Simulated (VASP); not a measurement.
System: hcp Cr, space group P6_3/mmc (No. 194), 2 atoms in the cell.

```cif
data_structure
_symmetry_space_group_name_H-M 'P6_3/mmc'
_symmetry_Int_Tables_number 194
_cell_length_a 2.6242
_cell_length_b 2.6242
_cell_length_c 4.1074
_cell_angle_alpha 90.000
_cell_angle_beta 90.000
_cell_angle_gamma 120.000
_cell_volume 24.50
loop_
_atom_site_label
_atom_site_type_symbol
_atom_site_symmetry_multiplicity
_atom_site_Wyckoff_symbol
_atom_site_fract_x
_atom_site_fract_y
_atom_site_fract_z
_atom_site_occupancy
Cr1 Cr 2 d 0.33333 0.66667 0.75000 1
```

Level of theory: PBEsol, VASP PAW PBE potentials, release 64 (Cr_pv), no spin polarisation, no spin-orbit coupling, 15×15×8 k mesh in the self-consistent step, 520 eV cutoff, Methfessel-Paxton smearing of 0.041 eV; code VASP.

Predict the main features of the density of states.

It is a metal. The density of states at the Fermi level is about 4.8 per eV and cell (mean within 0.25 eV), or 2.4 per atom. By projected weight, the states within 0.3 eV of the Fermi level are Cr d almost alone (inside the spheres). The tallest peak in the window is at 2.3 eV; by projected weight it is Cr d almost alone (inside the spheres).

The density of states was taken on a 23×23×12 mesh with the tetrahedron method. The PAW data sets were made with another functional. The run has no spin polarisation, though such a crystal can be magnetic. The cell was built by a generator and needn't be a form met in nature. The cell was built from a pattern and not relaxed, so its bond lengths can be off.

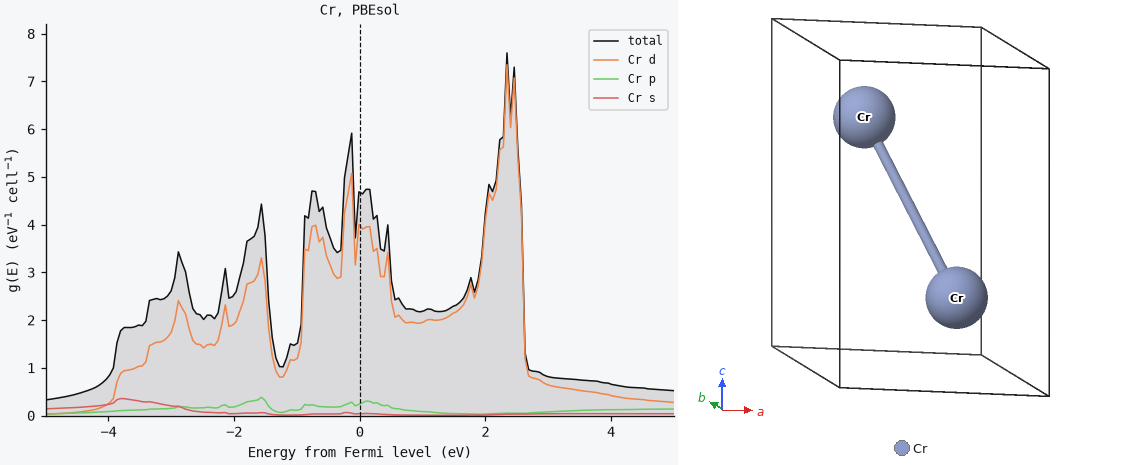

Density of states, beside the structure. Energies are counted from the Fermi level. The partial curves are projected inside the PAW spheres; the rest of the total lies in parts that aren't drawn and between the spheres.

Run time: the VASP run behind this (2 atoms in its input) took 2.7 min of wall time on one MPI rank of Intel Xeon 6975P-C (Granite Rapids). Launch command: `mpirun -np 1 vasp_std > vasp.out`. The host was shared, so the time is rough.
